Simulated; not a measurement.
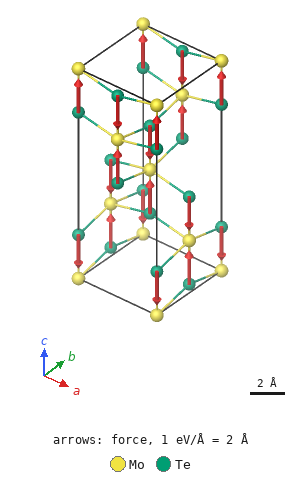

Starting geometry of crystalline Te₂Mo (built on the anatase type) with the computed forces as red arrows. The picture is a ball-and-stick view of the conventional cell (2 times the calculation's cell), seen from a free direction. Lengths and directions refer to the drawn axes.

Theory: DFT, PBEsol, plane waves, PAW. Set-up: plane-wave cutoff 420 eV; k-point mesh 6 × 6 × 6; occupations fermi dirac; smearing width 0.03 eV; no spin polarisation; cell and atoms relaxed; force threshold 0.01 eV/Å; at most 120 steps.

Q: Is this structure relaxed? If not, where do the atoms go?

A: It isn't relaxed: the largest force vector, on Te atoms, is 1.23 eV/Å. The atoms end up moving mostly along the starting forces (cosine between the two patterns 1.00). The largest moves relative to the cell, 0.082 Å, are those of Te atoms. Mo stays in place. The drawn cell changes as follows: a = b 6.050 → 5.207 Å (−13.9 %), c 15.186 → 13.398 Å (−11.8 %); the volume changes by −34.6 %. Some distances before and after: Te–Te 3.938 → 3.321 Å, Mo–Te 3.159 → 2.705 Å, Mo–Te 3.092 → 2.682 Å. Among the angles between lasting bonds that change: Te–Mo–Te 156.2° → 152.2°, Mo–Te–Mo 156.2° → 152.2°. The space group stays I4_1/amd (No. 141). The energy falls by 981 meV per atom in 5 accepted moves (6 points after the start). Largest force component: 1.2 eV/Å at the start, 0.0004 eV/Å at the end. The pressure goes from −12.28 to −0.01 GPa. The SCF was repeated once at an unchanged geometry on a basis and grid sized afresh for the cell, which shifted the energy by 1.0 meV per atom at most. Cost: 56 s on 2 threads of AMD EPYC 7R13 Processor (Zen 3) (shared host), peak memory 1 GiB.
